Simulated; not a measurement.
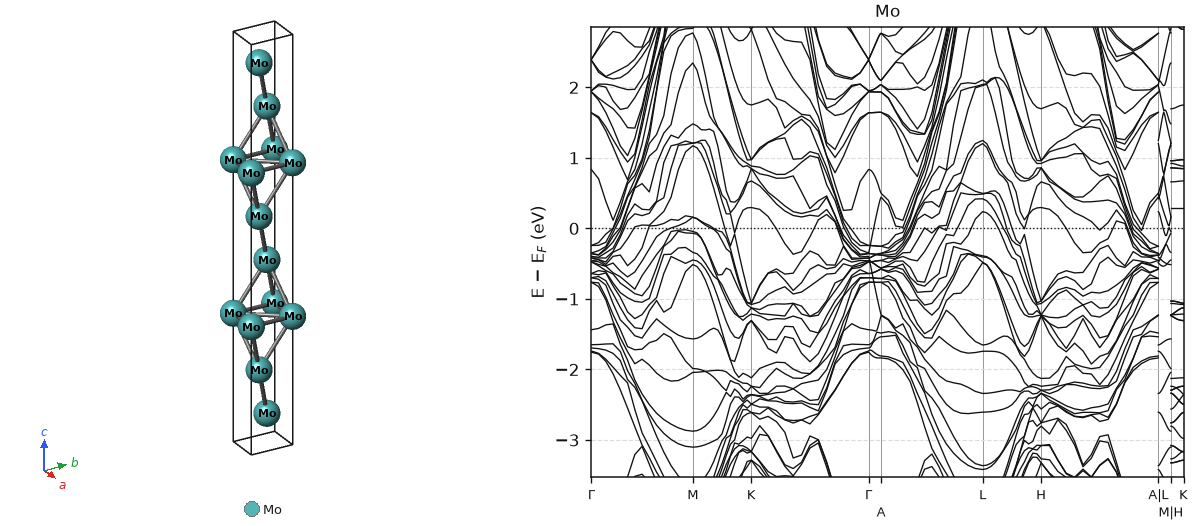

What does this figure show?

Band structure of Mo, space group P-3m1 (No. 164), 8 atoms in the cell, beside the structure. Method: DFT PBE, scalar-relativistic, plane waves, PAW, no spin polarisation, 18×18×2 k mesh, Gaussian smearing of 0.1 eV. Energies are counted from the Fermi level.

A metal: 11 bands cross the Fermi level along this path. Bands cross the Fermi level on Γ–M, M–K, K–Γ, Γ–A, A–L, L–H, H–A and L–M, and not on H–K. At L the nearest levels lie 0.39 eV below and 0.24 eV above the Fermi level.

The structure is an invented one, so it need not be a known or stable phase.

Timing: the PBE single point behind this needed 71 s on 4 threads of Intel Xeon at 2.5 GHz (Skylake/Cascade Lake). Shared host; development build.
